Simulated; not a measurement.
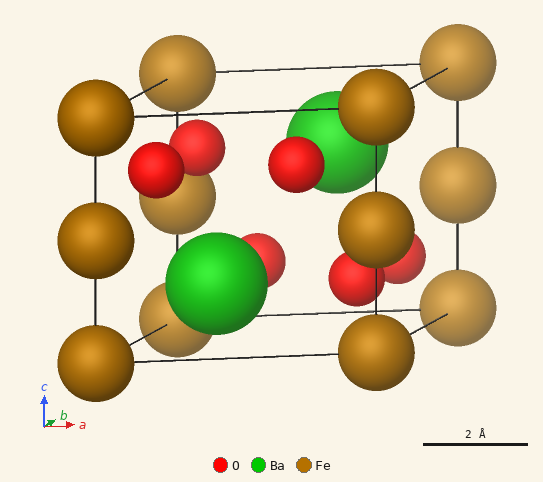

View slightly off an axis, drawn as a spheres-only model. Atoms at the boundary of the simulation cell (the box) are drawn once for each face, edge or corner they touch.

```
CELL_PARAMETERS angstrom
2.79956 4.84897 0.00000
-2.79956 4.84897 0.00000
0.00000 0.00000 4.82785
ATOMIC_POSITIONS crystal
O 0.83333 0.83333 0.25000
O 0.16667 0.66666 0.75000
O 0.33334 0.83333 0.25000
O 0.16667 0.16667 0.75000
O 0.83333 0.33334 0.25000
O 0.66666 0.16667 0.75000
Ba 0.33330 0.33340 0.25000
Ba 0.66660 0.66670 0.75000
Fe 0.00000 0.00000 0.00000
Fe 0.00000 0.00000 0.50000
```

Calculation details: DFT, PAW plane waves, LDA+U; an energy cutoff of 420 eV, a 7×7×7 grid in reciprocal space, Fermi-Dirac smearing of 0.1 eV, U_eff = 1.35 eV on Fe d, U_eff = 2.30 eV on O p, no spin polarisation (a spin-restricted run, not always the ground state). The pressure of the cell is -21 GPa.

**State the Bader charges by element.**

Ba +1.62 e; Fe +1.42 e; O -1.01 e.

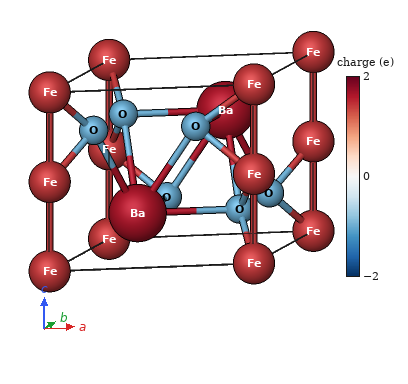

The atoms coloured by those charges.

Shown is a generated cell, made by putting these elements into a known structure type (the compound may or may not exist in this form), as it stood before any relaxation. A calculation with the program used it as input.

At this level of theory the cell isn't at rest (stretched, at -21 GPa and force components up to 3.6 eV/Å), so its distances can differ from those at equilibrium, the more so the softer the solid.

Timing: the run behind this (10 atoms in its input) took 60 s (wall time) on one thread of Intel Xeon 6975P-C (Granite Rapids). Command: `dft run input.yaml --threads 1 --pin off --max-ram 2560MiB --backend cpu --events-out ev --progress --plain --runs-dir out`. The host was shared, and the program was a development build.
